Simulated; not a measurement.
**TaSi2: density, localisation and related maps**

Input

```
crystal:
  lattice:
    - [1.8011973514, 1.0399217757, 4.3590888338]
    - [-1.8011973514, 1.0399217757, 4.3590888338]
    - [0.0, -2.0798435514, 4.3590888338]
  atoms:
    - { symbol: Ta, position: [0.5, 0.5, 0.5] }
    - { symbol: Si, position: [0.289555529, 0.289555529, 0.289555529] }
    - { symbol: Si, position: [0.710444471, 0.710444471, 0.710444471] }
basis:
  ecutwfc: 420
kpoints:
  mp_grid: { grid: [18, 18, 18] }
hamiltonian:
  xc: pbe
scf:
  occupations: { method: gaussian, width: 0.1 }
output:
  forces: true
  stress: true
  eigenvalues: true
  write_density: true
  write_potential: true
  elf: true
  volumetric_format: npy
relax:
  adjacent_minimum: "off"
  f_tol: 0.01
  max_steps: 80
  cell: { stress_tol: 0.05 }
```

Run with:

```sh
dft run input.yaml --threads 1 --pin off --max-ram 2560MiB --backend cpu --events-out ev --progress --plain --runs-dir out
```

Below, planes, directions and counts refer to the conventional cell (a = 3.61 Å, b = 3.61 Å, c = 13.05 Å, α = 90.00°, β = 90.00°, γ = 120.00°).

The fields are those of the run's last geometry, not of the input's.

Space group R-3m; a structure generated by program, which may or may not match a known phase; computed without spin polarisation.

Method: DFT PBE, scalar-relativistic, plane waves, PAW.

In a PAW calculation such maps are meaningful between the atoms, not at the nuclei.

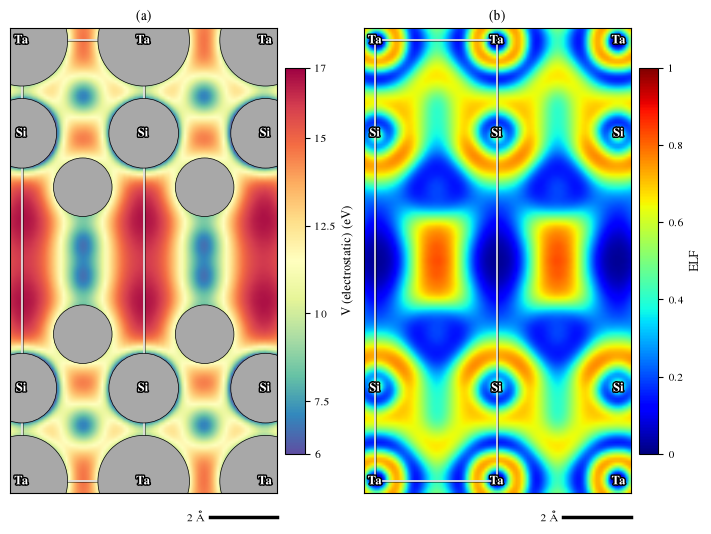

Figure 1. (a) electrostatic potential (local pseudopotential plus Hartree) felt by an electron; (b) ELF on the (010) plane of the conventional cell. Grey discs cover the atomic cores in the potential map.

Q: Interpret the plot.

A: The plane passes through Ta and Si nuclei. Ta–Si (2.75 Å): the ELF peaks at about 0.65 in the valence shell of Si, 1.0 Å from its nucleus, and is about 0.35 at the midpoint. The features right at Ta lie inside the PAW spheres, where the map follows smoothed inner orbitals and isn't to be read closely. Outside the cores the potential energy rises away from the atoms and is highest about 2.2 Å from the nearest atoms; its zero is arbitrary.

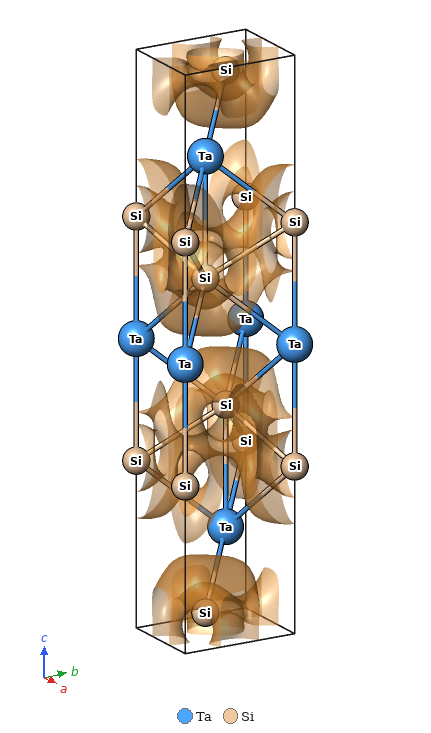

Figure 2. Isosurface of the electron localisation function at 0.6 (orange), seen slightly off an axis. Core shells and regions of very low density are left out. Sticks mark near contacts.

Q: Where are the electrons localised?

A: The surface consists of sheets that run through the cell in two directions, counted in one cell of 9 atoms. Regions shared between cells count once.


Si–Si (2.38 Å): the ELF peaks at about 0.85 between the atoms. Ta–Si (2.62 Å): the ELF peaks at about 0.75 in the valence shell of Si, 0.9 Å from its nucleus, and is about 0.40 at the midpoint.

Q: Metal or insulator at this level of theory?

A: It has no gap at the Fermi level at this level of theory.

A run of the PBE cell relaxation behind this (3 atoms in its input) took 2.3 min on one thread of Arm Neoverse V2, with a peak memory of 0.67 GiB. The host was shared with other jobs. The program was a development build.
